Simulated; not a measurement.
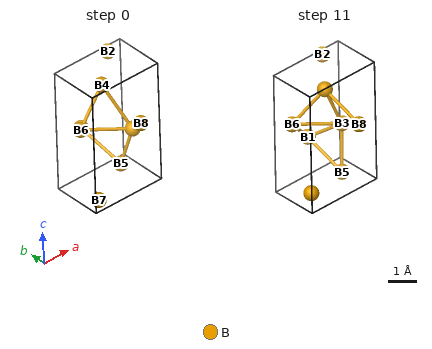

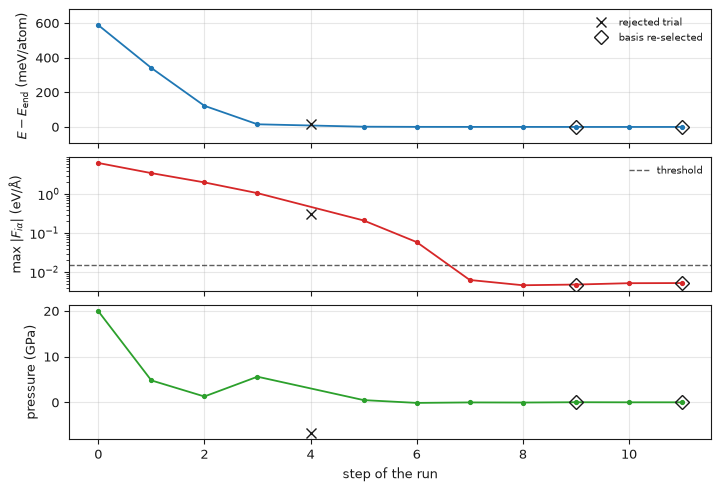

First and last geometry of a relaxation of crystalline B (built on the iodine_64 type) (coarse preliminary run), with the history of the run. The picture is a ball-and-stick view of the cell of the calculation, seen slightly off an axis.

Computed with an electronic-structure code, DFT PBE, scalar-relativistic, plane waves, PAW.

The input:
```yaml
crystal:
  lattice:
    - [0.0057881999, -1.6893768724, -2.6621521436]
    - [-2.8947631819, 1.7547844014, -2.6970715599]
    - [2.8521703349, 1.7078098097, -2.6801084672]
  atoms:
    - { symbol: B, position: [0.3378939459, 0.9416863326, 0.4397616185] }
    - { symbol: B, position: [0.7739160554, 0.9272798843, 0.9753914678] }
    - { symbol: B, position: [0.8104790799, 0.3954457547, 0.4063571241] }
    - { symbol: B, position: [0.3954651255, 0.4464532734, 0.9028440011] }
    - { symbol: B, position: [0.7302995568, 0.6015377938, 0.0845927066] }
    - { symbol: B, position: [0.1228373381, 0.5679046974, 0.5665166424] }
    - { symbol: B, position: [0.089070986, 0.0790793412, 0.0729081081] }
    - { symbol: B, position: [0.7400379125, 0.0406129227, 0.5516283313] }
basis:
  ecutwfc: 420
kpoints:
  mp_grid: { grid: [8, 6, 6] }
hamiltonian:
  xc: pbe
scf:
  occupations: { method: gaussian, width: 0.1 }
output:
  forces: true
  stress: true
  eigenvalues: true
relax:
  adjacent_minimum: "off"
  f_tol: 0.015
  max_steps: 120
  cell: { stress_tol: 0.15 }
```

What do the curves and the structures tell?

Answer. It converged. The energy falls by 589 meV per atom in 8 accepted moves (11 points after the start). The largest force component goes from 6.3 to 0.0053 eV/Å. The pressure goes from 19.99 to 0.04 GPa. The line search rejected the trial step at point 4 of the run, counted from 0. At 2 points the geometry stayed and the basis and grid were re-selected for the new cell (energy shift of 0.3 meV per atom at most each time). The atom that moves furthest relative to the cell is B1 (0.42 Å along [3 −2 −2]). Cell: a 3.153 → 3.131 Å (−0.7 %), b 4.328 → 4.325 Å (−0.1 %), c 4.270 → 4.325 Å (+1.3 %), α 83.9° → 87.2°, γ 72.1° → 71.6°. Volume +0.1 %. Near-neighbour distances that change, for instance: B1–B3 2.173 → 2.759 Å, B1–B3 (another image) 2.366 → 1.799 Å, B2–B4 2.237 → 1.799 Å, B2–B4 (another image) 2.347 → 2.759 Å. Among the angles between lasting bonds that change: B3–B4–B7 113.6° → 149.0°, B4–B6–B8 117.1° → 149.0°, B4–B7–B8 121.5° → 149.0°. The space group (tolerance 0.01 Å) goes from P1 (No. 1) to Cmcm (No. 63).

The PBE cell relaxation behind this (8 atoms in its input) took 3.8 min (wall time) on one thread (processor not recorded). The program was a development build.
